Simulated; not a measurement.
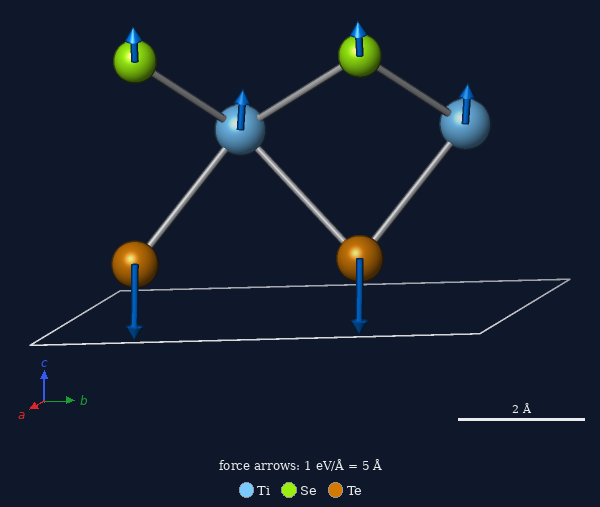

A changed version of a slab of composition TiTeSe at its r2SCAN-relaxed geometry, with the computed forces as blue arrows. The picture is a ball-and-stick view of the 1 × 2 repeat of the cell, outlined in the plane, without the vacuum, seen slightly off an axis.

Theory: DFT, PBE, plane waves, PAW. Settings: plane-wave cutoff 420 eV; k-point mesh 12 × 12 × 1; occupations fermi dirac; smearing width 0.02 eV; no spin polarisation.

Q: Where do the forces point?

A: The cell is strained by +1.2 % within the plane, −1.3 % within the plane, none along the third axis (volume 0.0 %). The atoms were relaxed with r2SCAN under that strain, and this is a single point on that geometry. It costs 1.6 meV per atom. The largest force is 0.25 eV/Å, on the Te atom, along the normal (−c). Near-neighbour distances before and after: Se–Ti 2.556 → 2.548 to 2.564 Å, Te–Ti 2.817 → 2.810 to 2.825 Å. The space group (tolerance 0.01 Å) goes from P3m1 (No. 156) to P1 (No. 1).

Timing: of two timed runs behind this (PBE single point; inputs of 3 atoms), the shorter needed 4.3 s of wall time and the longer 12 s, on 4 threads of Intel Xeon 6975P-C (Granite Rapids). The hosts were shared, and the program was a development build.
